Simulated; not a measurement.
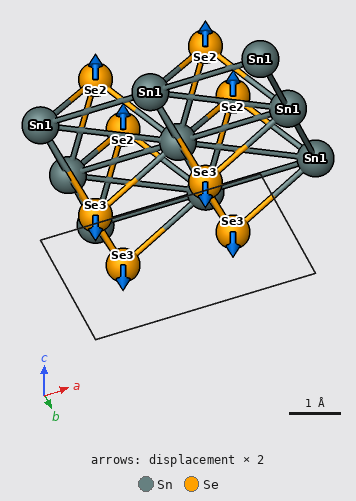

A relaxation of crystalline SnSe$_{2}$ (a generated structure, set up in P-6m2) (coarse preliminary run). The starting structure is drawn; blue arrows show the displacements (the part carried along by the change of the cell is left out), 2 times their true length.

A ball-and-stick model of the 2 × 2 repeat of the cell, outlined in the plane, without the vacuum, seen from a free direction.

All numbers below come from DFT PBE, scalar-relativistic, plane waves, PAW. Set-up: plane-wave cutoff 420 eV; k-point mesh 6 × 6 × 1; occupations gaussian; smearing width 0.1 eV; no spin polarisation; cell and atoms relaxed; force threshold 0.04 eV/Å; at most 70 steps.

Atoms of which element are displaced furthest, and by how much?

Selenium: up to 0.28 Å, against 0.00 Å for tin.

What happened in the run?

The largest moves, 0.28 Å, are those of Se2 and Se3. Se2 goes along the normal (+c). Sn stays in place. In the plane the drawn cell goes a 5.815 → 7.586 Å (+30.4 %), b 5.815 → 7.586 Å (+30.4 %). Among the contacts that change: Sn1–Sn1 2.908 → 3.793 Å, Se2–Se2 2.908 → 3.793 Å, Sn1–Se2 2.217 → 2.791 Å, Se2–Se3 2.896 → 3.462 Å. Among the angles between lasting bonds that change: Se2–Sn1–Se3 81.6° → 76.6°, Sn1–Se3–Sn1 82.0° → 85.6°, Se2–Sn1–Se2 82.0° → 85.6°. The space group stays P-6m2 (No. 187). Over 18 accepted moves (20 points after the start) the energy falls by 13.151 eV per cell of the calculation. The largest force component goes from 17 to 0.0041 eV/Å. At 2 points the geometry stayed and the basis and grid were re-selected for the new cell (energy shift of 0.169 eV per cell of the calculation at most each time).

Limits of the set-up: without a dispersion correction the spacing of layers or molecules that only dispersion holds together is unreliable.

The PBE cell relaxation behind this (3 atoms in its input) needed 68 s of wall time on one thread of Intel Xeon Platinum 8375C (Ice Lake), with a peak memory of 0.41 GiB. The command was `dft run input.yaml --threads 1 --pin off --max-ram 2048MiB --backend cpu --events-out ev --progress --plain --runs-dir out`. The host was shared with other jobs. The program was a development build.
